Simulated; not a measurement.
**Geometry relaxation of Ni (part 2 of 2)**

The same run, continued: Ni (I4₁/amd, 2 atoms in the cell); DFT, PBE, PAW with the program's default frozen-core files, scalar-relativistic, spin-polarised; cutoff 420 eV, 20×20×20 k-mesh, Fermi–Dirac smearing of 0.1 eV, collinear spins. Its volume is 0.55 times that of the source entry. It belongs to a series of runs on one base structure; here: shape and atoms relaxed at 0.55 of the volume.

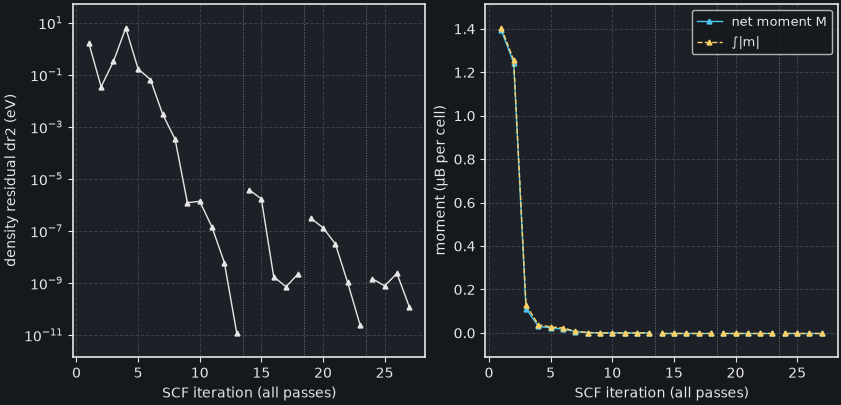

**Figure 1.** Convergence of the self-consistent field: density residual dr2 and magnetic moment against the SCF iteration. The dotted lines part the SCF passes of the relaxation: geometry steps, rejected trials and re-solves on a re-selected basis. The passes take 13, 5, 5 and 4 iterations. The net moment goes from 1.4 to 0.0 μB per cell, and ∫|m| falls to zero.

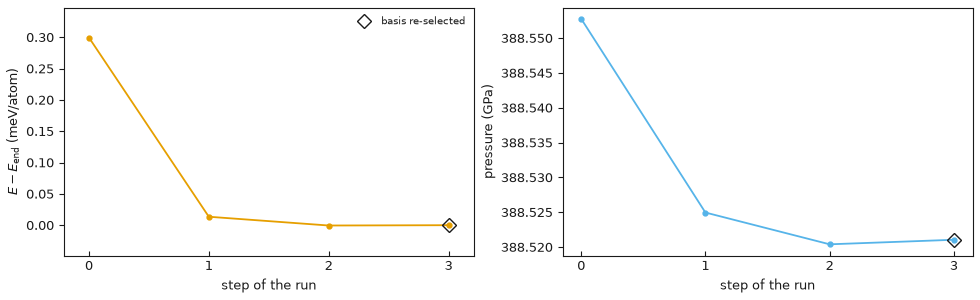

**Figure 2.** Progress of the relaxation, step by step (the first geometry is step 0 here and step 1 in the log). No atom moves by more than 0.005 Å relative to the cell. Among the contacts that change: Ni1–Ni1 1.983 → 1.979 Å. The space group stays I4_1/amd (No. 141). Over 2 geometry steps the energy falls by 0.3 meV per atom. All forces vanish by symmetry, so only the cell relaxes. Pressure: 388.55 GPa at the start and 388.52 GPa at the end. A last SCF at the same geometry on a re-selected plane-wave basis shifts the energy by +0.0 meV per atom. (Atoms are counted from 1 in the order of the input.)

```
basis re-selected at this cell: Δ(F+E_penalty+E_count) = +5.725e-7 eV, ΔP = +0.001 GPa vs the last step (what re-selecting the basis moved, of the pressure what is left beyond the Pulay correction that the steps carried, after the strain that the cell walked since its last selection, with what the two solves' SCF thresholds leave and, on support functions, any second-order correction that the steps lacked; it is no measure of the basis error at this ecutwfc). This SCF's stress stands 5.53e-3 GPa from its target on what of the cell is left free (relax.cell.stress_tol is 4.30e-1 GPa) and its largest allowed force component is 0.00e0 eV/Å (relax.f_tol is 5.00e-3 eV/Å): within both
SCF converged after 4 iterations
Magnetization: -0.0000 μB (18.0000 up, 18.0000 down)
Absolute magnetization: 0.0000 μB (∫|ρ↑−ρ↓|, with the PAW one-centre terms)
Spin contamination: 0.0000 ħ² per cell (⟨S²⟩ above its minimum at these occupations)
Per-site moments (μB) at R_I (Å): [(-3.103101246276609e-7, 0.7813166769582647), (-3.103101245066481e-7, 0.7813166769582647)]
Free energy (F): -11671.180277 eV
Harris-Foulkes:  -11671.180277 eV  (|F-HF|=2.09e-10)
Internal energy: -11671.122658 eV  (E = F + TS)
E sigma→0 (E₀):  -11671.151468 eV
Entropy (-TS):   -0.057619 eV (-28.809 meV/atom)
Fermi energy:    33.115338 eV
--- Per-component energies (eV) ---
  E_band       = -93.959078
  E_kinetic    = 599.471960
  E_local      = -5330.973734  (includes V_loc(G=0)·N_el)
  E_nonlocal   = 1291.261620
  E_hartree    = 2321.305340
  E_xc         = -180.578684
  E_vxc        = -233.615018  (∫ρ·V_xc dr)
  E_paw        = -3267.577717  (= ΣΔE_a)
  E_vpaw       = -1062.714609  (= ΣTr[D̂ρ^β])
  E_aug_tail   = 0.001080  (compensation charges beyond the density's cutoff)
  E_ewald      = -7104.032522
  E_smearing   = -0.057619  (= −TS)
  E_closure    = 0.000000  (closes the sum)
  Σ components = -11671.180277   (vs F -11671.180277, Δ=0.00e0)
--- Forces (eV/Å), atoms counted from 1 ---
  atom   1  Ni     0.00000000     0.00000000     0.00000000
  atom   2  Ni     0.00000000     0.00000000     0.00000000
  max |Σ_I F_I| component: 0.00e0 eV/Å
--- Stress (GPa, compression-positive) ---
      388.518281      -0.000000      -0.000000
       -0.000000     388.518281      -0.000000
        0.000000       0.000000     388.526575
  P = ⅓ Tr σ = 388.5210 GPa (3885.210 kbar)
--- Band table (eV; the first three rows and the last of 1282) ---
  k-point 0 ↑: bands = ["-71.7835", "-71.2034", "-32.6435", "-32.6435", "-31.3738", "-31.3578", "-31.2607", "-31.2607", "20.0784", "23.5438", "25.9814", "26.7472", "27.4183", "31.3499", "31.3499", "31.4084", "31.4084", "33.3520", "34.5308", "42.0441", "42.0441", "50.3796", "56.3606"]
  k-point 1 ↑: bands = ["-71.7799", "-71.2069", "-32.6367", "-32.6363", "-31.3864", "-31.3569", "-31.2711", "-31.2568", "20.1428", "23.5850", "26.0059", "26.7278", "27.3983", "31.3476", "31.3699", "31.4253", "31.4275", "33.3178", "34.4051", "41.7079", "42.2225", "50.5869", "56.5386"]
  k-point 2 ↑: bands = ["-71.7691", "-71.2174", "-32.6166", "-32.6149", "-31.4200", "-31.3543", "-31.3020", "-31.2493", "20.3343", "23.7059", "26.0795", "26.6729", "27.3420", "31.3355", "31.4264", "31.4747", "31.4801", "33.2178", "34.0679", "40.8233", "42.7217", "51.0746", "57.0861"]
  k-point 640 ↓: bands = ["-71.4833", "-71.4833", "-32.9225", "-32.9225", "-31.3742", "-31.3742", "-31.0975", "-31.0975", "25.4212", "25.4212", "27.5272", "27.5272", "30.4116", "30.4116", "30.6756", "30.6756", "31.7057", "31.7057", "31.7651", "31.7651", "42.1718", "42.1718", "61.9194"]
--- Relaxed structure (3 steps of the walk, 3 accepted, 1 SCFs on fresh bases) ---
  F+E_penalty+E_count = -11671.18027735 eV   max|allowed force component| = 0.000e0 eV/Å   (the final SCF, on the basis selected at the relaxed cell)
  cell:  # Å, volume = 13.2281 Å³
    - [-1.8283773225832123, 1.8283773225832123, 0.9892524394555905]
    - [1.8283773225832123, -1.8283773225832123, 0.9892524394555905]
    - [1.8283773225832123, 1.8283773225832123, -0.9892524394555905]
  atoms:
    - { symbol: Ni, position: [-0.375, -0.12500000000000003, -0.25] }
    - { symbol: Ni, position: [0.375, 0.12500000000000003, 0.25] }
```

## File rho_z.tsv
```
# z_ang	rho[e/angstrom^3]	rho_spin[e/angstrom^3]
# format = dft-planar-average/11
# lattice	-1.828377323	1.828377323	0.989252439
# lattice	1.828377323	-1.828377323	0.989252439
# lattice	1.828377323	1.828377323	-0.989252439
# sites	2
# site	28	-0.000000000	-0.914188661	-0.247313110
# site	28	0.000000000	0.914188661	0.247313110
0.000000	1.047638e0	-2.449361e-8
0.138425	1.255703e0	-3.007137e-8
0.276849	1.931441e0	-5.067436e-8
0.415274	3.085046e0	-9.107230e-8
0.553698	4.348418e0	-1.411259e-7
0.692123	4.925857e0	-1.658068e-7
0.830548	4.348418e0	-1.411259e-7
0.968972	3.085046e0	-9.107230e-8
1.107397	1.931441e0	-5.067436e-8
1.245821	1.255703e0	-3.007137e-8
1.384246	1.047638e0	-2.449361e-8
1.522671	1.255703e0	-3.007137e-8
1.661095	1.931441e0	-5.067436e-8
1.799520	3.085046e0	-9.107230e-8
1.937944	4.348418e0	-1.411259e-7
2.076369	4.925857e0	-1.658068e-7
2.214794	4.348418e0	-1.411259e-7
2.353218	3.085046e0	-9.107230e-8
2.491643	1.931441e0	-5.067436e-8
2.630067	1.255703e0	-3.007137e-8
```

## Trajectory as extended XYZ (Å, eV, eV/Å), 4 frames, from step=1 to step=4
```
2
Lattice="-1.8263 1.8263 0.9915 1.8263 -1.8263 0.9915 1.8263 1.8263 -0.9915" Properties=species:S:1:pos:R:3:forces:R:3 step=1 energy=-11671.17968 pressure_GPa=388.55
Ni    0.0000   -0.9131   -0.2479    0.0000   0.0000   0.0000
Ni    0.0000    0.9131    0.2479    0.0000   0.0000   0.0000
2
Lattice="-1.8279 1.8279 0.9898 1.8279 -1.8279 0.9898 1.8279 1.8279 -0.9898" Properties=species:S:1:pos:R:3:forces:R:3 step=2 energy=-11671.18025 pressure_GPa=388.52
Ni    0.0000   -0.9140   -0.2474    0.0000   0.0000   0.0000
Ni    0.0000    0.9140    0.2474    0.0000   0.0000   0.0000
2
Lattice="-1.8284 1.8284 0.9893 1.8284 -1.8284 0.9893 1.8284 1.8284 -0.9893" Properties=species:S:1:pos:R:3:forces:R:3 step=3 energy=-11671.18028 pressure_GPa=388.52
Ni    0.0000   -0.9142   -0.2473    0.0000   0.0000   0.0000
Ni    0.0000    0.9142    0.2473    0.0000   0.0000   0.0000
2
Lattice="-1.8284 1.8284 0.9893 1.8284 -1.8284 0.9893 1.8284 1.8284 -0.9893" Properties=species:S:1:pos:R:3:forces:R:3 step=4 energy=-11671.18028 pressure_GPa=388.52
Ni    0.0000   -0.9142   -0.2473    0.0000   0.0000   0.0000
Ni    0.0000    0.9142    0.2473    0.0000   0.0000   0.0000
```

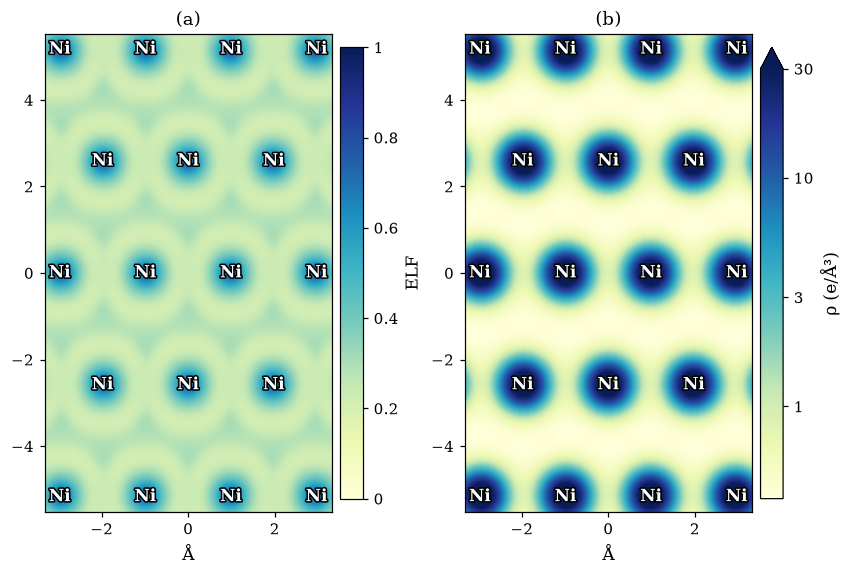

**Figure 3.** (a) electron localisation function; (b) valence electron density on the (110) plane of the conventional cell. Atoms in the plane: Ni. Ni–Ni (1.98 Å): the density is about 0.85 e/Å³ at the midpoint; the ELF is about 0.25 at the midpoint; no localised pair between them. Away from the nuclei the density in this plane falls to 0.39 e/Å³ at its lowest. The strong features right at Ni lie inside the PAW spheres (semicore, d or f shells) and say nothing about bonding. The plotted fields are those of the smooth pseudo-waves, so they aren't physical inside the PAW spheres.

This output came from the following input.

## Input file
```yaml
crystal:
  lattice:
    - [-1.8262867903, 1.8262867903, 0.9915185105]
    - [1.8262867903, -1.8262867903, 0.9915185105]
    - [1.8262867903, 1.8262867903, -0.9915185105]
  atoms:
    - { symbol: Ni, position: [-0.375, -0.125, -0.25], spin: 1.0 }
    - { symbol: Ni, position: [0.375, 0.125, 0.25], spin: 1.0 }
magnetization:
  spin_polarized: true
kpoints:
  mp_grid: { grid: [20, 20, 20] }
scf:
  occupations: { method: fermi_dirac, width: 0.1 }
hamiltonian:
  xc: pbe
  pseudopotentials: { kind: paw }
output:
  forces: true
  stress: true
  write_density: true
  write_potential: true
  elf: true
  volumetric_format: npy
relax:
  f_tol: 0.005
  max_steps: 30
  cell: { stress_tol: 0.43, fix: [volume] }
```

Launch command:
```bash
dft run input.yaml --threads 1 --pin off --max-ram 3072MiB --backend cpu --events-out ev --progress --plain --runs-dir out
```

## Results in brief

- outcome: converged
- space group (tolerance 0.01 Å): I4₁/amd (141)
- electrons treated: 36
- free energy: −11671.1803 eV
- Fermi energy: 33.115 eV
- net moment of the cell: 0.00 μB
- integrated absolute moment: 0.00 μB
- pressure: 388.52 GPa
- final volume: 13.23 Å³
- largest force (length of the vector) at the end: under 0.001 eV/Å
- final cell: a = 2.768 Å, b = 2.768 Å, c = 2.768 Å, α = 97.34°, β = 97.34°, γ = 138.13°
- hardware: 1 thread of Arm Neoverse V2, 24 GiB of memory available, shared host
- wall time: 2.3 min
- peak memory: 0.62 GiB

## Remarks

Warnings of the run: starting moments were lost or changed. The cell is under a pressure of 389 GPa at this level, so it is not at its volume of zero pressure.
